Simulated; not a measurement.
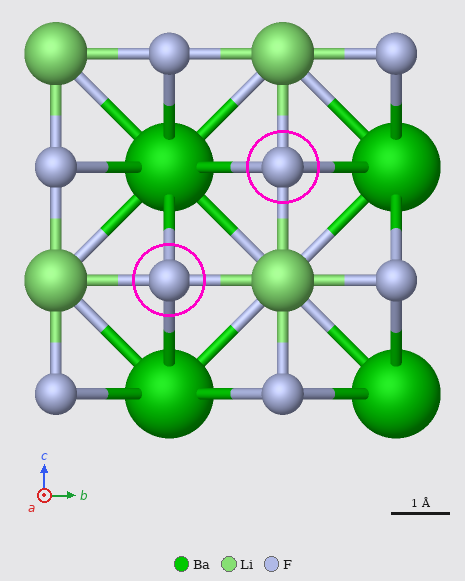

Perfect BaLiF3. A ball-and-stick model of the atoms within 4.6 Å of one point, in a slice 4.2 Å thick across the line of sight, seen along the a axis.

Level of theory: DFT, PBEsol, PAW, plane waves. Set-up: plane-wave cutoff 420 eV; k-point mesh 1 × 1 × 1; mesh shifted by (0.25, 0.25, 0.25); collinear spin. Fermi-Dirac smearing of 0.01 eV. A uniform background neutralises the charged cell. The axes drawn are those of the host's conventional cell.

A fluorine atom is replaced by oxygen and an extra fluorine atom is put between the host's atoms (an interstitial), the two sites 3.4 Å apart at the ringed places, in charge state +1. The supercell has 40 sites, and the atoms are relaxed at the host's cell.

Q: How do the neighbours respond?

A: In the host the F atom has 2 Li at 1.98 Å; the O atom ends with 1 F at 1.44 Å. The F atom starts with 4 F at 1.98 Å, 2 Ba at 1.98 Å around its place and ends with 2 Li at 1.97 to 2.00 Å, 1 F at 2.33 Å. Of the host's atoms, a fluorine atom moves furthest from its site, by 2.23 Å. The O atom itself moves about 0.84 Å from where it was put, the exact value depending on how a shift of the host is counted. The F atom itself moves about 2.00 Å from where it was put, the exact value depending on how a shift of the host is counted. The cell's net moment is 1.00 μB.

The relaxed defect, seen from the same direction:

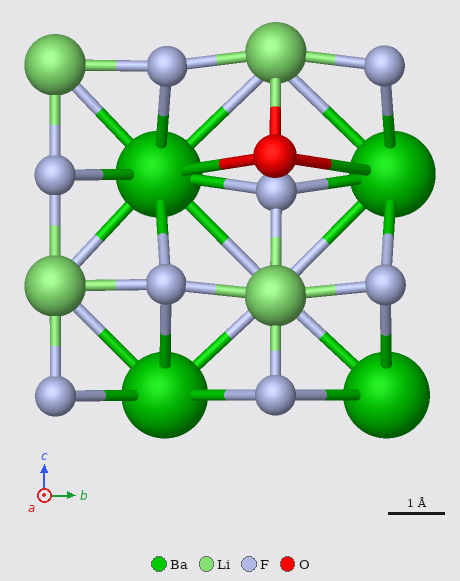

Limits of the set-up: the periodic images lie only 7.9 Å apart, so the values are limited by the cell's size; the cell is charged, on a uniform background, and energies carry no finite-size correction.

Timing: a run of the PBEsol relaxation behind this (41 atoms in its input) took 24 s (wall time) on one NVIDIA GB200 GPU, with 8 threads of Arm Neoverse V2. Launch command: `dft run in.yaml --threads 8 --pin off --max-ram 118750MiB --runs-dir r --events-out ev --progress --plain --backend cuda --devices 0, --max-vram 170GiB`. The machine was shared with other jobs. The program was a development build.
